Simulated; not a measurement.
System: MgS, space group I4/mmm, 2 atoms in the cell, rocksalt type, uniaxial (x) strain +1.9%.

```
Mg S
1.0
     0.00000    2.60152    2.60152
     2.64965    0.00000    2.60152
     2.64965    2.60152    0.00000
Mg S
1 1
Cartesian
  0.0000 0.0000 0.0000
  2.6496 2.6015 2.6015
```

Method: DFT, r2SCAN, plane waves, PAW, no spin polarisation, 8×8×8 k mesh, 500 eV cutoff.

What will the density of states look like?

There is a gap; over the k points computed it is 3.34 eV (indirect; the smallest direct gap is 4.44 eV). The upper group of valence states starts about 4.8 eV under the valence-band top (which lies at −1.7 eV on this axis), with a gap beneath it; it holds about 6 electrons a cell.

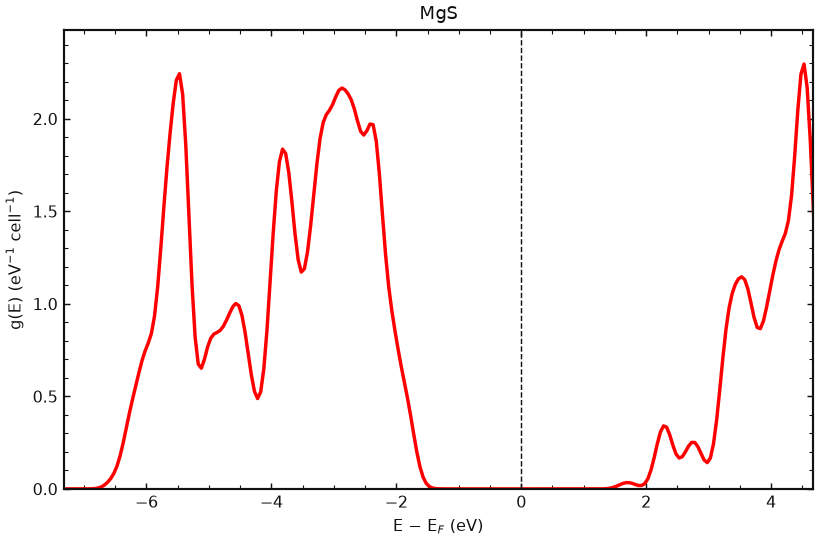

Density of states. Energies are counted from the Fermi level, put mid-gap where there is a gap. The curve is built from the levels of the k mesh with Gaussians 0.3 eV wide, which also blur the band edges.

The r2SCAN single point behind this (2 atoms in its input) took 1.6 s of wall time on 4 threads (processor not recorded). Command: `dft run input.yaml --threads 4 --pin off --max-ram 3686MiB --backend cpu --events-out ev --progress --plain --runs-dir out`. The program was a development build.
